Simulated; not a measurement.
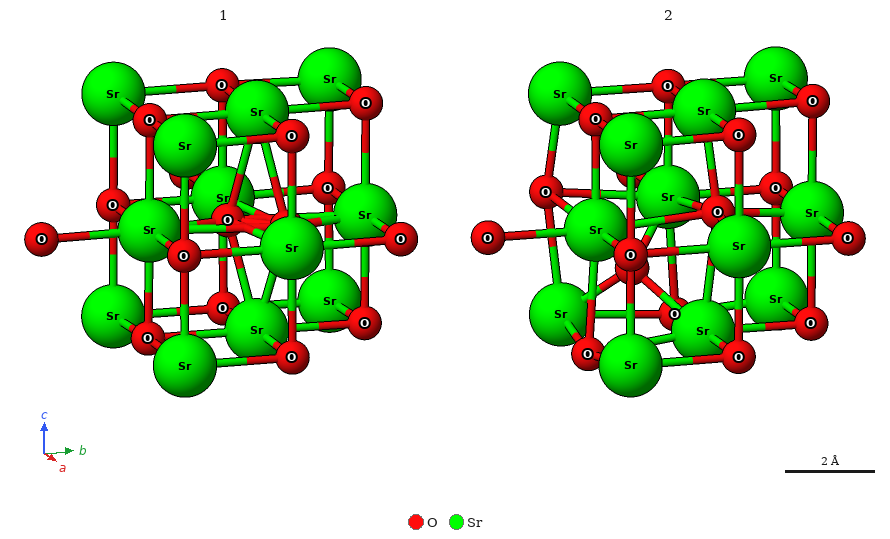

Two geometries of a defect cell of composition O$_{33}$Sr$_{32}$ (cell charge −2), drawn at one scale. One is the start of a relaxation, the other its converged end. A ball-and-stick model of the atoms within 5.0 Å of the atom that moves most (axes of the cell of the calculation (origin shifted)), seen slightly off an axis.

Method: DFT, PBEsol, PAW, plane waves. Settings: plane-wave cutoff 420 eV; k-point mesh 1 × 1 × 1; mesh shifted by (0.25, 0.25, 0.25); no spin polarisation; atoms relaxed in a fixed cell; force threshold 0.03 eV/Å; at most 80 steps.

Q: Which geometry has the lower energy?

A: Structure 2 is the relaxed one. Over 12 geometry steps the energy falls by 5.420 eV per cell of the calculation. The largest force component goes from 3.5 to 0.0026 eV/Å. An O atom moves most: 1.62 Å along [−1 −1 −2]. By element the largest moves are O 1.62 Å, Sr 0.09 Å. The lattice vectors keep their values. Some distances before and after: O–Sr 3.885 → 2.206 Å, O–Sr 2.691 → 4.267 Å, O–O 1.482 → 2.660 Å, O–Sr 3.118 → 4.267 Å. New near contacts form, among them: O–Sr (3.89 → 2.21 Å). Near contacts open, among them: O–Sr (2.69 → 4.27 Å), O–Sr (3.12 → 4.27 Å), O–Sr (3.14 → 4.27 Å). Bond angles that change, for instance: Sr–O–Sr 118.9° → 101.3°, Sr–O–Sr 146.9° → 163.9°, Sr–O–Sr 76.3° → 88.7°. Cost: 14 s on 1 × NVIDIA GB300 Max-Q with 8 threads of Arm Neoverse-V2, peak memory 1.9 GiB.

Limits of the set-up: the cell is charged, on a uniform background, and energies carry no finite-size correction.
